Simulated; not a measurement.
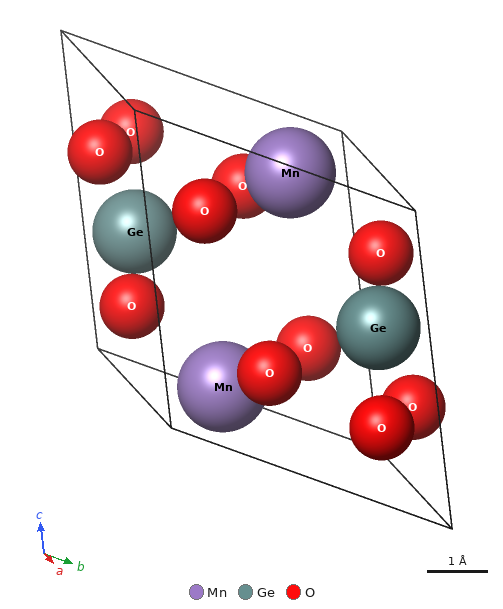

Spheres-only representation of a periodic structure, projected slightly off an axis. The wireframe shows the simulation cell.

```
CELL_PARAMETERS angstrom
2.39167 -1.63455 -4.22634
0.00000 2.89686 -4.22634
3.09692 1.63455 4.22634
ATOMIC_POSITIONS crystal
Mn 0.36170 0.36170 0.08510
Mn 0.63830 0.63830 0.91490
Ge 0.15120 0.15120 0.45360
Ge 0.84880 0.84880 0.54640
O 0.55700 0.96000 0.74400
O 0.22700 0.55700 0.74400
O 0.96000 0.22700 0.74400
O 0.44300 0.04000 0.25600
O 0.77300 0.44300 0.25600
O 0.04000 0.77300 0.25600
```

Electronic-structure method: DFT, PAW plane waves, PBE. Parameters: a basis cut at 420 eV, a 4×4×4 mesh of k-points, Fermi-Dirac smearing of 0.1 eV, collinear spins. The state is antiferromagnetic.

Q: Give the Bader charge of each element.

A: Mn +1.51 e; Ge +2.21 e; O -1.24 e.

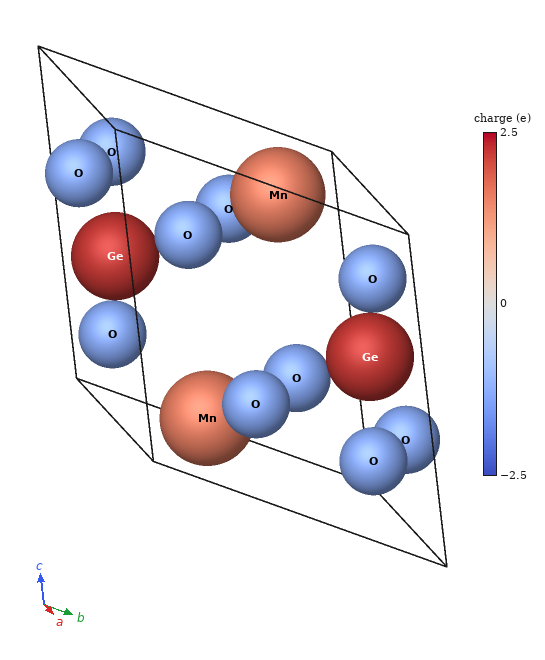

The atoms coloured by those charges.

Note that this is a generated cell, made by putting these elements into a known structure type (the compound may or may not exist in this form), and that it hasn't been relaxed. It was run through an electronic-structure code as a DFT input.

At this level of theory the cell isn't at rest (force components up to 1.6 eV/Å), so its distances can differ from those at equilibrium, the more so the softer the solid, and its magnetic state may change on relaxation.

Run time: the run behind this (10 atoms in its input) took 1.8 min (wall time) on 2 threads (processor not recorded). The program was a development build.
